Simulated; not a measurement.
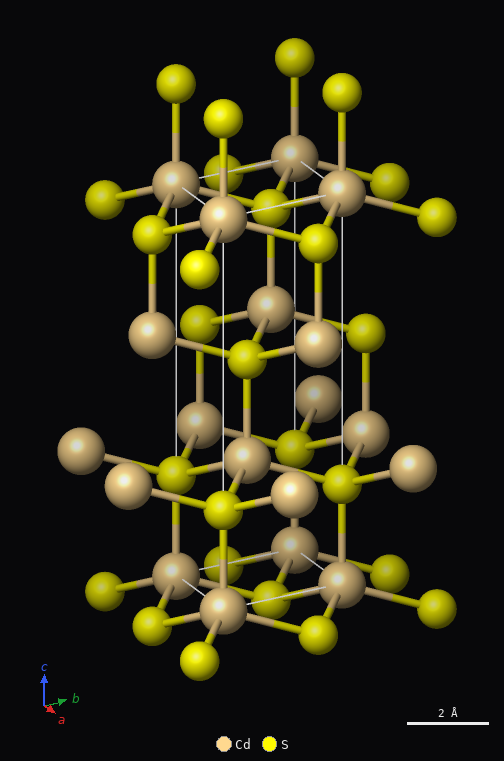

An orthographic ball-and-stick view of the structure, slightly off an axis. The parallelepiped is the conventional unit cell. Outside the box, the atoms bonded to those within are drawn.

CdS, space group R3m (No. 160), a = 4.254 Å, b = 4.254 Å, c = 9.967 Å, α = 90.00°, β = 90.00°, γ = 120.00°. The model was built from a structure type filled with these elements by a generator (whether the compound takes this form wasn't checked). The cell was then strained or its atoms displaced on purpose. It went into a calculation with the program.

This one geometry was computed with an electronic-structure code (DFT, plane waves, PAW) at three levels of theory: r2SCAN, PBE and HSE06. It was relaxed with r2SCAN and then strained.

Question: How does the band gap change with the level of theory?

Answer: PBE: a gap of 0.93 eV, direct; r2SCAN: a gap of 1.37 eV, direct; HSE06: a gap of 1.93 eV, direct.

Question: Collect the results in a table.

Answer:
| level | cutoff (eV) | k-mesh of the run's cell | gap (eV) | pressure (GPa) |
| --- | --- | --- | --- | --- |
| r2SCAN | 500 | 8×8×8 | 1.37 | -1.5 |
| PBE | 420 | 8×8×8 | 0.93 | -0.1 |
| HSE06 | 420 | 6×6×6 | 1.93 | -1.3 |

Gaps are taken on the k-mesh, the band path or extra points of each run.

Wall-clock times with 2 atoms in the input: PBE single point, 1.9 s; r2SCAN single point, 4.8 s; HSE06 single point, 49 s. They ran on 4 threads (processor not recorded). Each time covers all that its run computed. The program was a development build.
